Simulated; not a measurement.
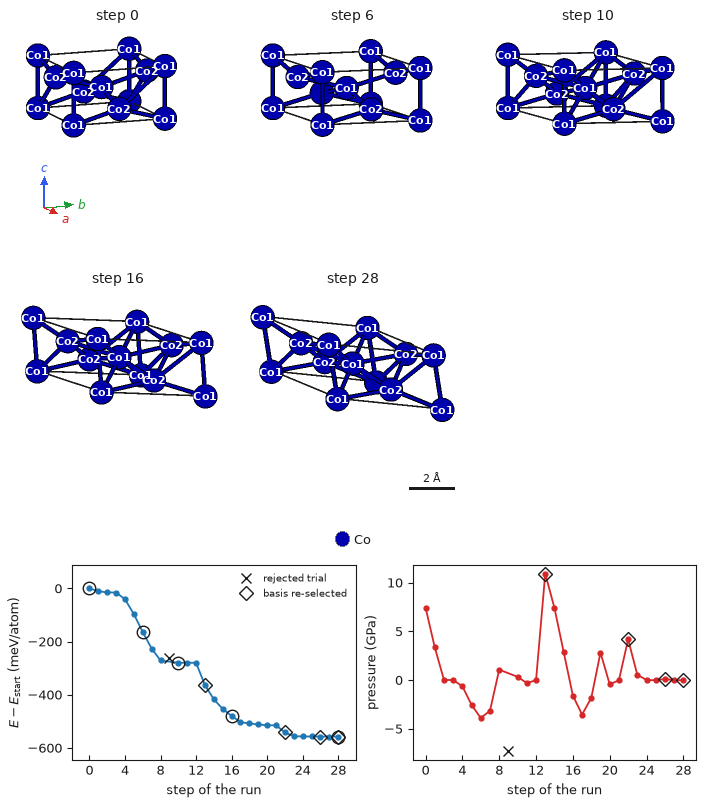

Frames of a relaxation of solid Co (a generated structure, set up in I4_1/amd), marked on the history of the run. Style: ball-and-stick. Shown: the conventional cell (2 times the calculation's cell), slightly off an axis. Lengths and directions refer to the drawn axes.

Phase: beta-Sn type.

The calculation used an electronic-structure code, DFT, PBE, plane waves (420 eV) with PAW, scalar-relativistic. Settings: plane-wave cutoff 420 eV; k-point mesh 15 × 15 × 10; occupations fermi dirac; smearing width 0.05 eV; collinear spin; cell and atoms relaxed; force threshold 0.01 eV/Å; at most 60 steps.

What happens along the run?

The largest moves relative to the cell, 0.18 Å, are those of Co1 and Co2. Co2 goes along [−1 1 0]. Cell: a = b 4.400 → 4.744 Å (+7.8 %), c 2.402 → 2.494 Å (+3.8 %), α 90.0° → 105.3°, β 90.0° → 105.3°, γ 90.0° → 54.2°. Volume −6.5 %. Among the contacts that change: Co1–Co1 3.335 → 2.494 Å, Co1–Co2 2.844 → 2.479 Å, Co1–Co2 (another image) 2.280 → 2.478 Å, Co1–Co1 (another image) 2.402 → 2.494 Å. New near contacts form: Co1–Co1 (3.34 → 2.49 Å), Co2–Co2 (3.34 → 2.49 Å). The space group (tolerance 0.01 Å) goes from I4_1/amd (No. 141) to P6_3/mmc (No. 194). The energy falls by 557 meV per atom in 23 accepted moves (28 points after the start). Largest force component: 0.00025 eV/Å at the start, 0.00043 eV/Å at the end. The pressure goes from 7.45 to −0.01 GPa. The line search rejected the trial step at point 9 of the run, counted from 0. The SCF was repeated 4 times at an unchanged geometry on a basis and grid sized afresh for the cell, which shifted the energy by 83.9 meV per atom at most. The run took 27 min on 1 thread of Intel(R) Xeon(R) Platinum 8259CL CPU @ 2.50GHz (Skylake/Cascade Lake), with other jobs on the host, peak memory 0.87 GiB. Energy changes below include the shifts from bases selected anew. From step 0 to 6: volume +0.7 %, energy −164 meV per atom. From step 6 to 10: volume −8.5 %, energy −116 meV per atom. From step 10 to 16: Co atoms move most (0.07 Å), volume +2.6 %, energy −200 meV per atom. From step 16 to 28: Co atoms move most (0.11 Å), volume −1.1 %, energy −77.9 meV per atom.
